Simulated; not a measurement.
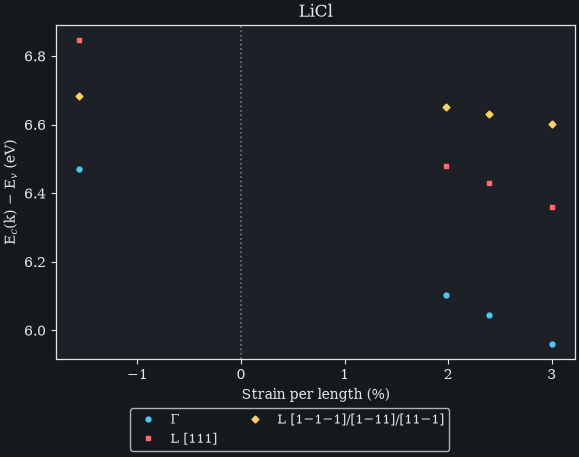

Lowest conduction level at each named k point, counted from the valence-band top at Γ. One run is left out (dotted line).

System: rocksalt LiCl, space group Fm-3m (No. 225), 2 atoms in the primitive cell, relaxed with r2SCAN; unstrained, cubic a = 5.112 Å. The cell is strained biaxially in the (111) plane; the length along [111] is relaxed again with r2SCAN. Points keep the names of the unstrained cell; those that the strain makes unlike carry their directions on the cubic axes x, y, z. PBE, built-in PAW set, no spin polarisation, no spin-orbit coupling, 8×8×8 k mesh, 420 eV cutoff, Fermi-Dirac smearing of 0.02 eV.

```csv
strain,Γ (eV),L [111] (eV),L [1−1−1]/[1−11]/[11−1] (eV)
−1.56 %,6.47,6.85,6.68
+1.98 %,6.10,6.48,6.65
+2.39 %,6.05,6.43,6.63
+3 %,5.96,6.36,6.60
```

### Estimate the values at 0 %.

Fits through the other points give 6.33 eV at Γ (a parabola), 6.68 eV at L [111] (a straight line) and 6.70 eV at L [1−1−1]/[1−11]/[11−1] (a parabola). The run itself gives 6.38, 6.75 and 6.75 eV; the largest miss is 0.07 eV, at L [111].

### How does the strain split the L points of the conduction band?

Unstrained, the L points are equivalent. At +3 % the lowest conduction level is 6.36 eV at L [111] and 6.60 eV at L [1−1−1]/[1−11]/[11−1] above the valence top, a splitting of 0.24 eV, or 81 meV for each 1 % of strain on average.

The strain splits the threefold valence top at Γ, and levels count from its highest part. LDA, GGA and most meta-GGA functionals understate gaps.

Timing: 5 timed runs behind this (PBE single point; inputs of 2 atoms) took 0.6 to 3 s of wall time each (median 1.2 s), on 2 to 4 threads of Arm Neoverse N1 or Intel Xeon Platinum 8488C (Sapphire Rapids), where recorded. Some hosts were shared, and the program was a development build.
